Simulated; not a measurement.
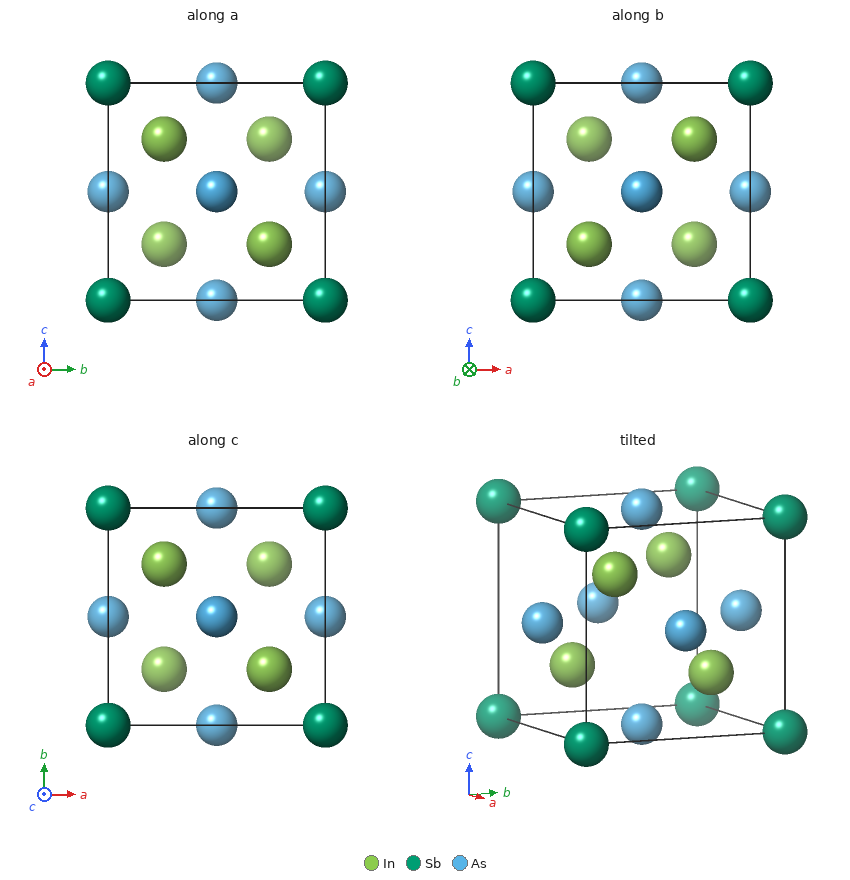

An orthographic spheres-only view of the structure, along the a axis, along the b axis, along the c axis and slightly off an axis. The box is the conventional unit cell; atoms on or close to its faces, edges and corners are drawn wherever they repeat.

Lattice parameters: a = 6.302 Å, b = 6.302 Å, c = 6.302 Å, α = 90.00°, β = 90.00°, γ = 90.00°. Put a along x and b in the xy plane.

Q: Express the structure as a POSCAR file, with free fractional coordinates to two decimals.

A:
```
In Sb As
1.0
     6.302    0.000    0.000
     0.000    6.302    0.000
     0.000    0.000    6.302
In Sb As
4 1 3
Direct
  0.74 0.26 0.74
  0.74 0.74 0.26
  0.26 0.26 0.26
  0.26 0.74 0.74
  0.00 0.00 0.00
  0.00 0.50 0.50
  0.50 0.50 0.00
  0.50 0.00 0.50
```

The initial geometry was a structure type filled with these elements by a generator (whether the compound takes this form wasn't checked). Earlier steps of the study may have refined or changed the cell and positions. The program was used for an electronic-structure calculation on it.

Cost: the PBE single point behind this (8 atoms in its input) took 2.1 min of wall time on 4 threads of Arm Neoverse N1, with a peak memory of 1.4 GiB. The host was shared, so the time is rough. The program was a development build.
